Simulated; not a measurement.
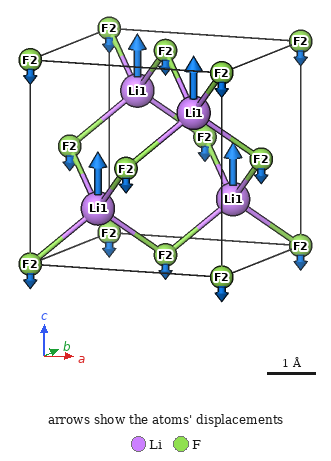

The lowest optical mode of crystalline LiF (a generated structure), space group F-43m (No. 216), at the zone centre. The blue arrows give the relative displacements of the atoms. The picture is a ball-and-stick view of the conventional cell (4 times the calculation's cell), seen slightly off an axis. Lengths and directions refer to the drawn axes.

The calculation used DFT PBE, scalar-relativistic, plane waves, PAW.

Input file:
```yaml
crystal:
  lattice:
    - [0.0, 2.1820947188, 2.1820947188]
    - [2.1820947188, 0.0, 2.1820947188]
    - [2.1820947188, 2.1820947188, 0.0]
  atoms:
    - { symbol: Li, position: [0.75, 0.75, 0.75] }
    - { symbol: F, position: [0.0, 0.0, 0.0] }
basis:
  ecutwfc: 420
kpoints:
  mp_grid: { grid: [12, 12, 12] }
hamiltonian:
  xc: pbe
scf:
  occupations: { method: fixed }
output:
  eigenvalues: true
phonons:
  method: dfpt
  dielectric: true
  rigid_motions: translations
  eigenvectors: true
  qmesh: [4, 4, 4]
  temperatures: { t_max: 1000, t_step: 100 }
  qpath:
    path:
      - [[0.0, 0.0, 0.0], [-0.5, -0.5, 0.0], [-0.375, -0.375, 0.25]]
      - [[-0.375, 0.0, 0.375], [0.0, 0.0, 0.0], [0.0, 0.0, 0.5], [-0.5, -0.25, 0.25], [-0.5, -0.5, 0.0]]
    npoints: 8
```

Run as
```bash
dft run input.yaml --threads 1 --pin off --max-ram 2560MiB --backend cpu --events-out ev --progress --plain --runs-dir out
```

Frequencies are those without the non-analytic (LO–TO) term.

> Is the structure stable against all modes at this point?

Yes: this softest mode has a real frequency, and so have all others here. That speaks for this wave vector alone: the rest of the zone isn't judged here. This is the T₂ mode (triply degenerate; one member of the set is drawn) at 409 cm⁻¹, the only optical level, infrared- and Raman-active by symmetry. The Li sublattice moves against the F sublattice, along c; the kinetic energy is shared as Li 73 %, F 27 %. Its infrared intensity is 13 (D/Å)²/amu for the set. The value is the transverse one; the longitudinal partner lies at 641 cm⁻¹.

Time and hardware: the PBE phonon run behind this needed 3.2 min of wall time on one thread of Arm Neoverse V2, with a peak memory of 0.9 GiB. The host was shared, and the program was a development build.
